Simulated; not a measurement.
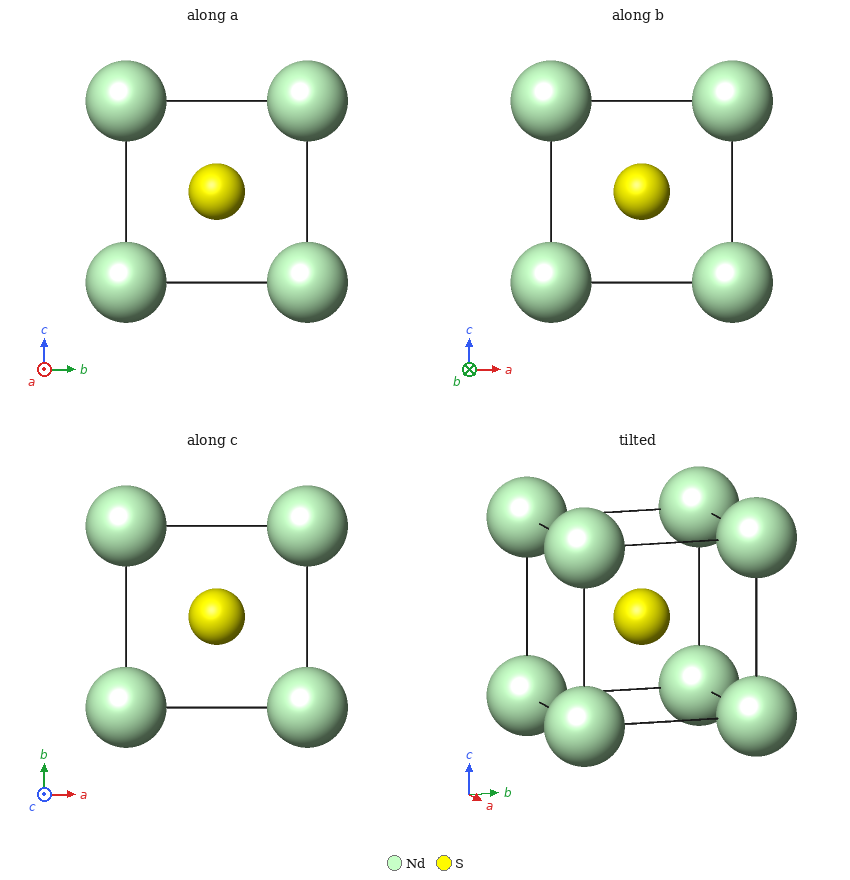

Spheres-only representation of a periodic structure, projected along the a axis, along the b axis, along the c axis and slightly off an axis. The parallelepiped is the conventional unit cell.

Lattice parameters: a = 3.6273 Å, b = 3.6273 Å, c = 3.6273 Å, α = 90.000°, β = 90.000°, γ = 90.000°.

From the views, write a CIF in P1 with every atom of the cell.

Answer.
```cif
data_structure
_symmetry_space_group_name_H-M 'P 1'
_symmetry_Int_Tables_number 1
_cell_length_a 3.6273
_cell_length_b 3.6273
_cell_length_c 3.6273
_cell_angle_alpha 90.000
_cell_angle_beta 90.000
_cell_angle_gamma 90.000
_cell_volume 47.73
loop_
_atom_site_label
_atom_site_type_symbol
_atom_site_fract_x
_atom_site_fract_y
_atom_site_fract_z
_atom_site_occupancy
Nd1 Nd 0.0000 0.0000 0.0000 1
S1 S 0.5000 0.5000 0.5000 1
```

The initial geometry was a structure type filled with these elements by a generator (whether the compound takes this form wasn't checked). The cell was then strained or its atoms displaced on purpose. It was run through an electronic-structure code as a DFT input.

Time and hardware: the PBE single point behind this (2 atoms in its input) took 95 s on 2 threads of Arm Neoverse V1, with a peak memory of 0.76 GiB. Launch command: `dft run input.yaml --threads 2 --pin off --max-ram 2662MiB --backend cpu --events-out ev --progress --plain --runs-dir out`. The host was shared with other jobs. The program was a development build.
